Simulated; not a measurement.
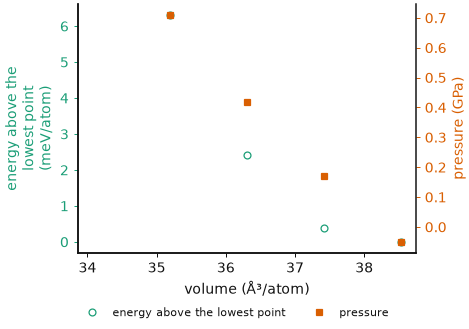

The plot gives the computed energy above the lowest point and pressure against volume for Na, space group Im-3m (No. 229) (one of a set of cubic test structures, which need not be the stable phase).

How it was computed, with a development build: equation of state of a cubic crystal from periodic Kohn-Sham density functional theory without spin, third-order Birch-Murnaghan fit to the free energies; pressure corrected for the finite basis. Level: HSE06.

| setting | value |
| --- | --- |
| structure type | bcc |
| atoms in cell | 1 |
| space group number | 229 |
| lattice centring | body-centred primitive |
| k mesh | 6×6×6 |
| occupation method | Fermi–Dirac |
| occupation width | 0.1 eV |
| wave cutoff | 700 eV |
| datasets | hand-made PAW |
| density tolerance | 1e-10 eV |
| bands | 9 |
| density cutoff ratio | 5 |
| search for lower states | default |
| exchange singularity | regularized |

The point at volume 34.08 Å³/atom is left out of the plot. What does the calculation give there?

| volume (Å³/atom) | energy above the lowest point (meV/atom) | pressure (GPa) |
| --- | --- | --- |
| 34.08 | 12.4 | 1.042 |

Note: modest k-mesh, values are not fully converged in k.
